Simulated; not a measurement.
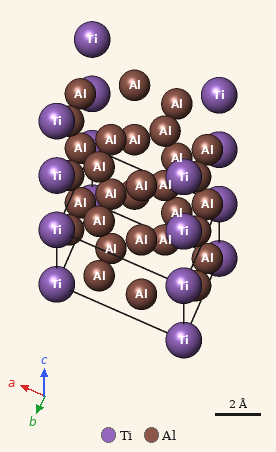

Crystalline TiAl6 (a generated structure, set up in P6/mmm) (coarse preliminary run), before the relaxation. A spheres-only model of the cell of the calculation, repeated 1 × 1 × 3 with one cell outlined, seen from a free direction.

Computed with DFT PBE, scalar-relativistic, plane waves, PAW.

Input file:
```yaml
crystal:
  lattice:
    - [7.7354495367, 0.0, 0.0]
    - [-3.8677247683, 6.6990958085, 0.0]
    - [0.0, 0.0, 2.823894166]
  atoms:
    - { symbol: Ti, position: [0.0, 0.0, 0.0] }
    - { symbol: Al, position: [0.3334202038, 0.0, 0.5] }
    - { symbol: Al, position: [0.6665797962, 0.0, 0.5] }
    - { symbol: Al, position: [0.0, 0.3334202038, 0.5] }
    - { symbol: Al, position: [0.0, 0.6665797962, 0.5] }
    - { symbol: Al, position: [0.6665797962, 0.6665797962, 0.5] }
    - { symbol: Al, position: [0.3334202038, 0.3334202038, 0.5] }
basis:
  ecutwfc: 420
kpoints:
  mp_grid: { grid: [3, 3, 6] }
hamiltonian:
  xc: pbe
scf:
  occupations: { method: gaussian, width: 0.1 }
  lower_state_search: "off"
output:
  forces: true
  stress: true
  eigenvalues: true
relax:
  adjacent_minimum: "off"
  f_tol: 0.04
  max_steps: 70
  cell: { stress_tol: 0.4 }
```

Launched with:
```bash
dft run input.yaml --threads 1 --pin off --max-ram 2048MiB --backend cpu --events-out ev --progress --plain --runs-dir out
```

Q: What does the optimiser find from here?

A: The energy falls by 40.2 meV per cell of the calculation in 2 accepted moves (3 points after the start). The largest force component goes from 0.043 to 0.00082 eV/Å. The pressure goes from −0.27 to −0.05 GPa. The SCF was repeated once at an unchanged geometry on a basis and grid sized afresh for the cell, which shifted the energy by 0.5 meV per cell of the calculation at most. No atom moves by more than 0.005 Å relative to the cell. The volume changes by +0.3 %, with a = b 7.735 → 7.663 Å (−0.9 %), c 2.824 → 2.886 Å (+2.2 %). Some distances before and after: Al2–Al2 2.824 → 2.886 Å, Ti1–Ti1 2.824 → 2.886 Å, Al2–Al5 2.579 → 2.552 Å, Al2–Al3 2.577 → 2.560 Å. The space group stays P6/mmm (No. 191). Cost: 8.5 s on 1 thread of Intel(R) Xeon(R) 6975P-C (Granite Rapids), on a shared host, peak memory 0.43 GiB.

History of the run:

| step | E − E(0), meV/atom | largest force component, eV/Å | pressure, GPa | volume, Å³/atom | note |
| --- | --- | --- | --- | --- | --- |
| 0 | 0.00 | 0.0428 | -0.27 | 20.905 |  |
| 1 | -5.45 | 0.0174 | -0.16 | 21.037 |  |
| 2 | -5.68 | 0.0009 | -0.06 | 20.971 |  |
| 3 | -5.74 | 0.0008 | -0.05 | 20.971 | same geometry, new basis |

The structure at the end:

```
CELL_PARAMETERS angstrom
7.66308 0.00000 0.00000
-3.83154 6.63642 0.00000
0.00000 0.00000 2.88650
ATOMIC_POSITIONS crystal
Ti 0.00000 0.00000 0.00000
Al 0.33300 0.00000 0.50000
Al 0.66700 0.00000 0.50000
Al 0.00000 0.33300 0.50000
Al 0.00000 0.66700 0.50000
Al 0.66700 0.66700 0.50000
Al 0.33300 0.33300 0.50000
```

The end point in the same view:

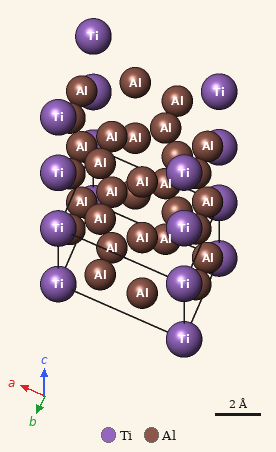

Limits of the set-up: the k-point mesh may be coarse for a cell with partly filled bands.
